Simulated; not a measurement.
Consider Al$_{4}$Ga$_{4}$As$_{7}$.

The calculation's input:

```
crystal:
  lattice:
    - [-4.029604, 2.326481, -6.55351]
    - [3.956874, 2.292954, -6.520311]
    - [-0.007331, -4.573279, -6.52034]
  atoms:
    - { symbol: Al, position: [0.5061194433, 0.9989751751, 0.4898547634] }
    - { symbol: Al, position: [0.0005251115, 0.4893187977, 0.4915406962] }
    - { symbol: Al, position: [0.5061097956, 0.4876475734, 0.0011933932] }
    - { symbol: Al, position: [0.0126117928, 0.0105529966, 0.0127705286] }
    - { symbol: Ga, position: [0.9885858242, 0.5515822127, 0.9721749927] }
    - { symbol: Ga, position: [0.4577653268, 0.0125130157, 0.0147224912] }
    - { symbol: Ga, position: [0.9885745452, 0.9699583256, 0.5538214329] }
    - { symbol: Ga, position: [0.5214234406, 0.4874623839, 0.4896648568] }
    - { symbol: As, position: [0.3738685796, 0.8647488655, 0.3827992755] }
    - { symbol: As, position: [0.8915165051, 0.3577314712, 0.3599491396] }
    - { symbol: As, position: [0.3738769375, 0.3805889924, 0.8669521639] }
    - { symbol: As, position: [0.8774582441, 0.3794070025, 0.8677447806] }
    - { symbol: As, position: [0.3805884115, 0.8665953658, 0.8688049593] }
    - { symbol: As, position: [0.8774640838, 0.8655285496, 0.3816237397] }
    - { symbol: As, position: [0.3754758803, 0.3724981181, 0.3747141549] }
basis:
  ecutwfc: 500
kpoints:
  mp_grid: { grid: [5, 5, 5] }
hamiltonian:
  xc: r2scan
scf:
  occupations: { method: gaussian, width: 0.1 }
  n_extra_bands: 8
output:
  forces: true
  stress: true
  eigenvalues: true
  populations: true
  dos:
    method: { smearing: { sigma: 0.1, scheme: gaussian } }
    projected: true
    de: 0.02
  write_density: true
  write_potential: true
  elf: true
  volumetric_format: npy
```

Launched as:

```sh
dft run input.yaml --threads 4 --pin off --max-ram 9216MiB --backend cpu --events-out ev --progress --plain --runs-dir out
```

Below, planes, directions and counts refer to the conventional cell (a = 13.82 Å, b = 7.93 Å, c = 8.04 Å, α = 90.00°, β = 125.35°, γ = 90.00°).

Space group Cm (the run itself found P1); a generated structure, not necessarily the stable one; computed without spin polarisation.

These are results of an electronic-structure code, DFT r2SCAN, scalar-relativistic, plane waves, PAW, not measurements.

Question: Predict the valence pseudo-density and electron localisation function between the atoms.

Answer: Ga–As (2.43 Å): the density is about 0.51 e/Å³ at the midpoint; the ELF is about 0.70 at the midpoint.
Al–As (2.43 Å): ρ is about 0.51 e/Å³ halfway; the ELF is about 0.90 at the midpoint.
Al–As (2.43 Å): ρ at the midpoint is about 0.51 e/Å³; the ELF is about 0.90 at the midpoint.
Ga–As (2.43 Å): ρ at the midpoint is about 0.51 e/Å³; the ELF is about 0.70 at the midpoint.

Question: Does the calculation make it a metal, or give it a gap?

Answer: It is gapless in this calculation (a metal or semimetal).

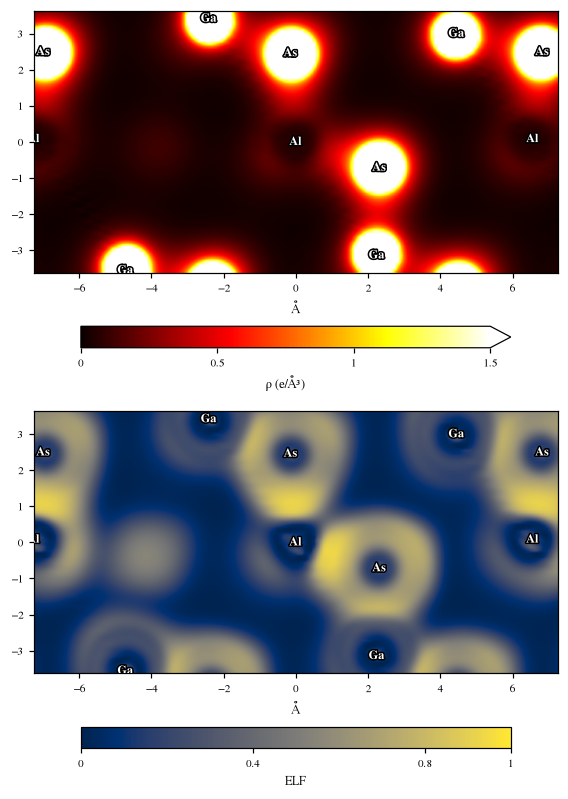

Computed valence pseudo-density and electron localisation function on the (010) plane of the conventional cell, in this order. 

In a PAW calculation such maps are meaningful between the atoms, not at the nuclei.

Timing: the r2SCAN single point behind this (15 atoms in its input) took 52 s on 4 threads of AMD EPYC 9R45 (Zen 5), with a peak memory of 3 GiB. The host was shared, so the time is rough. The program was a development build.
